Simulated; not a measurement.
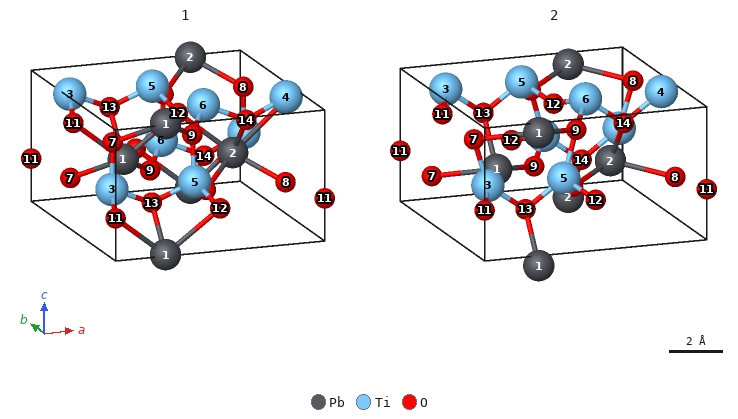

Two geometries of a crystal of Ti2PbO4 (a generated structure, set up in Ama2), drawn at one scale. One is the start of a relaxation, the other its converged end. Style: ball-and-stick. Shown: the conventional cell (2 times the calculation's cell), slightly off an axis. Lengths and directions refer to the drawn axes.

Level of theory: DFT, PAW plane waves, r2SCAN. (plane-wave cutoff 500 eV; k-point mesh 3 × 5 × 5; occupations fermi dirac; smearing width 0.1 eV; no spin polarisation; cell and atoms relaxed; force threshold 0.03 eV/Å; at most 60 steps)

Question: Which one is relaxed?

Answer: Structure 2 is the relaxed one. The start is a swapped structure. The largest moves relative to the cell, 0.43 Å, are those of Pb atoms. By element the largest moves are Pb 0.43 Å, O 0.37 Å, Ti 0.26 Å. The volume changes by +7.7 %, with a 8.502 → 9.033 Å (+6.3 %), b 9.343 → 9.330 Å (−0.1 %), c 5.175 → 5.253 Å (+1.5 %). Near-neighbour distances that change, for instance: O–Pb 2.732 → 3.318 Å, Ti–Ti 3.360 → 3.086 Å, Ti–Ti 3.095 → 3.342 Å, O–Pb 2.369 → 2.611 Å. Bond angles that change, for instance: O–Ti–O 110.8° → 141.3°, Pb–O–Ti 113.2° → 85.6°, Ti–O–Ti 132.8° → 109.5°. The space group stays Ama2 (No. 40). Over 14 accepted moves (16 points after the start) the energy falls by 217 meV per atom. The largest force component goes from 1.7 to 0.0049 eV/Å. Pressure: 16.52 GPa at the start and −0.01 GPa at the end. The line search rejected the trial step at point 3 of the run, counted from 0. The SCF was repeated once at an unchanged geometry on a basis and grid sized afresh for the cell, which shifted the energy by 0.5 meV per atom at most.

Run time: the run behind this (14 atoms in its input) needed 15 min on 2 threads of Arm Neoverse V1, with a peak memory of 1.1 GiB. Command: `dft run input.yaml --threads 2 --pin off --max-ram 2560MiB --backend cpu --events-out ev --progress --plain --runs-dir out`. The host was shared with other jobs. The program was a development build.
